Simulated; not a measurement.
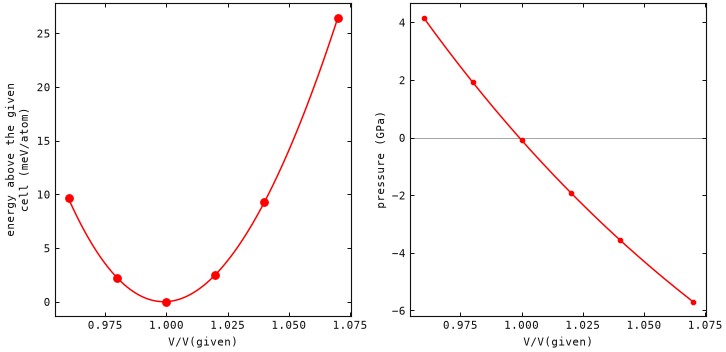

The picture above shows the energy above the given cell and pressure against V/V(given) for YS, space group Pm-3m (No. 221) (cell built by us, not taken from a database).

Cell as given: a = 3.405 Å, b = 3.405 Å, c = 3.405 Å, α = 90.00°, β = 90.00°, γ = 90.00°; 2 atoms.

How it was computed, with an electronic-structure code: plane-wave density functional theory, PAW datasets, Gaussian smearing 0.05 eV: equation of state, the given cell scaled in volume with shape and atoms relaxed at each volume (as far as symmetry leaves them free); third-order Birch-Murnaghan fit. Level: r2SCAN, no spin polarisation.

PAW set soft_2; wave cutoff 500 eV; k mesh 10×10×10.

V(given) is 19.74 Å³/atom.

The numbers behind the figure:

```
V/V(given)  energy above the given cell (meV/atom)  pressure (GPa)
      0.96                                    9.61           4.160
      0.98                                    2.19           1.923
      1.00                                    0.00          -0.092
      1.02                                    2.51          -1.907
      1.04                                    9.27          -3.542
      1.07                                   26.45          -5.696
```

Run times: 6 of the runs behind this (r2SCAN single point; inputs of 2 atoms) needed 2.2 to 10 s of wall time each (median 2.4 s), on 2 threads of Arm Neoverse V2. Launch command: `dft run input.yaml --threads 2 --pin off --max-ram 2662MiB --backend cpu --events-out ev --progress --plain --runs-dir out`. The hosts were shared, and the program was a development build.
